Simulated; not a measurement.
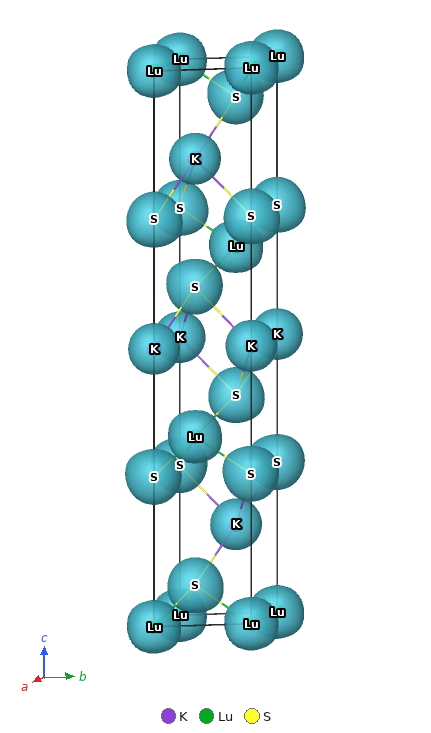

Figure 1: KLuS$_{2}$. Isosurface of the valence electron density at 0.4 e/Å³ (cyan), seen slightly off an axis. Sticks mark near contacts.

Space group R3m; started from the NaFeO2 prototype; changed on purpose from its base cell (atom 3 (S) moved 0.05 A along z); not relaxed (largest force 0.3 eV/Å).

Method: DFT PBE, scalar-relativistic, plane waves, PAW.

In a PAW calculation such maps are meaningful between the atoms, not at the nuclei.

**What does this surface tell about the bonding?**

At this value the density breaks into separate islands; it holds about 80 % of the electrons treated as valence (semicore included). It bridges none of the near contacts. It is pinched off along the sampled Lu–S (2.69 Å) and K–S (3.19 Å) contacts. On the grid the lowest density along these lines, outside the cores, is 0.32 e/Å³ (Lu–S, 2.69 Å) and 0.09 e/Å³ (K–S, 3.19 Å).

**Does the calculation give a band gap?**

It is gapped, with a Kohn–Sham gap of 2.4 eV on the k-point mesh (the band edges may lie off the mesh, which would make the gap smaller).

A run of the PBE single point behind this (4 atoms in its input) needed 26 s of wall time on 2 threads of Arm Neoverse V1, with a peak memory of 0.52 GiB. The command was `dft run input.yaml --threads 2 --pin off --max-ram 2662MiB --backend cpu --events-out ev --progress --plain --runs-dir out`. The host was shared with other jobs. The program was a development build.
